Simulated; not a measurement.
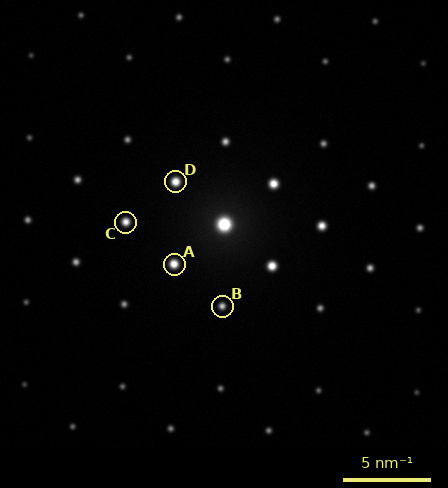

Kinematic zone-axis pattern, calculated for 120 keV electrons with B = 0.8 Å². The zone axis points towards the electron source and the pattern is seen from the source side.

Bi, space group P6_3/mmc (No. 194), a = 3.546 Å, c = 5.825 Å (hexagonal axes). Structure: the input geometry of an electronic-structure calculation (not necessarily at equilibrium); the starting structure was generated, so it need not be a known form of this composition.

```cif
data_structure
_symmetry_space_group_name_H-M 'P6_3/mmc'
_symmetry_Int_Tables_number 194
_cell_length_a 3.5463
_cell_length_b 3.5463
_cell_length_c 5.8253
_cell_angle_alpha 90.000
_cell_angle_beta 90.000
_cell_angle_gamma 120.000
_cell_volume 63.45
loop_
_atom_site_label
_atom_site_type_symbol
_atom_site_symmetry_multiplicity
_atom_site_Wyckoff_symbol
_atom_site_fract_x
_atom_site_fract_y
_atom_site_fract_z
_atom_site_occupancy
Bi1 Bi 2 d 0.33333 0.66667 0.75000 1
```

Spot A is indexed -1 1 1 and spot B -1 0 2.

**What are the indices of the remaining marked spots?**

C = 2A − B = -1 2 0 (d = 1.773 Å). D = A − B = 0 1 -1 (d = 2.717 Å).

**Which zone axis is this?**

The cross product of A and B is parallel to [211]; every spot obeys hu + kv + lw = 0.

**What are the spacings of A and B and the angle between them?**

d(A) = 2.717 Å, d(B) = 2.113 Å, and the angle is 50.0°.

The PBE single point behind this (2 atoms in its input) needed 31 s of wall time on 2 threads (processor not recorded). The program was a development build.
